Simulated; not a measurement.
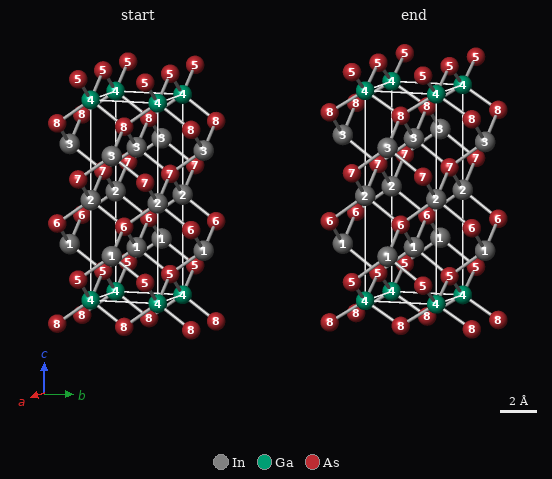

The structure of a crystal of In$_{3}$GaAs$_{4}$ (a generated structure, set up in P-4m2) (coarse preliminary run) before (left) and after (right) a relaxation, at one scale.

A ball-and-stick model of the cell of the calculation, seen slightly off an axis.

The calculation used DFT PBE, scalar-relativistic, plane waves, PAW.

Input
```yaml
crystal:
  lattice:
    - [4.06902474, 0.0, 0.0]
    - [0.0, 4.06902474, 0.0]
    - [0.0, 0.0, 11.50893996]
  atoms:
    - { symbol: In, position: [0.5, 0.5, 0.25] }
    - { symbol: In, position: [0.0, 0.0, 0.5] }
    - { symbol: In, position: [0.5, 0.5, 0.75] }
    - { symbol: Ga, position: [0.0, 0.0, 0.0] }
    - { symbol: As, position: [0.5, 0.0, 0.125] }
    - { symbol: As, position: [0.0, 0.5, 0.375] }
    - { symbol: As, position: [0.5, 0.0, 0.625] }
    - { symbol: As, position: [0.0, 0.5, 0.875] }
basis:
  ecutwfc: 420
kpoints:
  mp_grid: { grid: [4, 4, 2] }
hamiltonian:
  xc: pbe
scf:
  occupations: { method: gaussian, width: 0.1 }
  lower_state_search: "off"
output:
  forces: true
  stress: true
  eigenvalues: true
relax:
  adjacent_minimum: "off"
  f_tol: 0.04
  max_steps: 70
  cell: { stress_tol: 0.4 }
```

Launched with:
```bash
dft run input.yaml --threads 1 --pin off --max-ram 2560MiB --backend cpu --events-out ev --progress --plain --runs-dir out
```

> What changed between the two?

The largest moves relative to the cell, 0.17 Å, are those of As5 and As8. As8 goes along +c. Largest moves by element: As 0.17 Å, In 0.11 Å. Ga stays in place. The drawn cell changes as follows: a = b 4.069 → 4.320 Å (+6.2 %), c 11.509 → 12.069 Å (+4.9 %); the volume changes by +18.2 %. Near-neighbour distances that change, for instance: In1–As5 2.492 → 2.670 Å, Ga4–As5 2.492 → 2.543 Å. Among the angles between lasting bonds that change: Ga4–As5–Ga4 109.5° → 116.3°, As5–Ga4–As5 109.5° → 116.3°, As5–Ga4–As8 109.5° → 106.2°. The space group stays P-4m2 (No. 115). The energy falls by 184 meV per atom in 3 accepted moves (4 points after the start). The largest force component goes from 1.7 to 0.0097 eV/Å. Pressure: 13.17 GPa at the start and 0.05 GPa at the end. At 1 point the geometry stayed and the basis and grid were re-selected for the new cell (energy shift of 1.1 meV per atom at most each time).

Limits of the set-up: the k-point mesh may be coarse for a cell with partly filled bands.

The PBE cell relaxation behind this (8 atoms in its input) took 65 s of wall time on one thread of Intel Xeon Platinum 8375C (Ice Lake), with a peak memory of 0.58 GiB. The host was shared, so the time is rough. The program was a development build.
